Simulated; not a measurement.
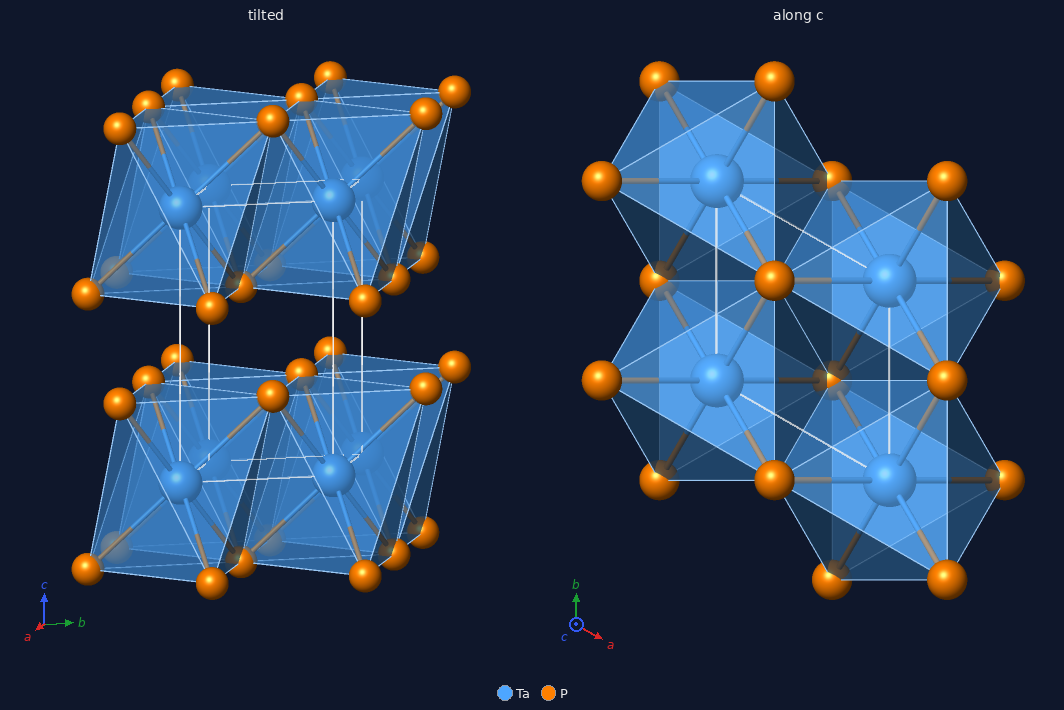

Shown here is a polyhedral view of the crystal, taken slightly off an axis and along the c axis. The edges of the conventional unit cell are marked. Some neighbours outside the box are added.

TaP2, space group P-3m1 (No. 164), a = 3.181 Å, b = 3.181 Å, c = 5.432 Å, α = 90.00°, β = 90.00°, γ = 120.00°. Provenance: a structure type filled with these elements by a generator (whether the compound takes this form wasn't checked). Earlier steps of the study, as a rule a relaxation of our own, may have changed the cell and positions, so they can lie some per cent off the listed ones. The program was used for an electronic-structure calculation on it.

This one geometry was computed with an electronic-structure code (DFT, plane waves, PAW) at four levels of theory: PBEsol, PBE with spin-orbit coupling, r2SCAN and LDA.

Which level gives the highest pressure at this volume, and what does that say about its equilibrium volume?

Answer. Highest: PBE with spin-orbit coupling (-0.1 GPa), which points to the largest equilibrium volume. Lowest, with the smallest volume: LDA (-7.9 GPa). Levels within 0.5 GPa of each other can't be told apart.

How does the band gap change with the level of theory?

Answer. All levels give a metal.

Collect the results in a table.

Answer.
| level | cutoff (eV) | k-mesh of the run's cell | gap (eV) | pressure (GPa) |
| --- | --- | --- | --- | --- |
| PBEsol | 420 | 12×12×8 | metal | -5.2 |
| PBE with spin-orbit coupling | 420 | 12×12×8 | metal | -0.1 |
| r2SCAN | 500 | 12×12×8 | metal | -1.2 |
| LDA | 420 | 12×12×8 | metal | -7.9 |

Gaps are taken on the k-mesh, the band path or extra points of each run.

Wall time of the runs with 3 atoms in the input: LDA single point, 3.3 s; PBEsol single point, 3.4 s; r2SCAN single point, 9.1 s; PBE single point with spin-orbit coupling, 27 s. They ran on 2 threads of Arm Neoverse V1. Launch command: `dft run input.yaml --threads 2 --pin off --max-ram 2662MiB --backend cpu --events-out ev --progress --plain --runs-dir out`. Each time covers all that its run computed. The hosts were shared, so the times are rough. The program was a development build.
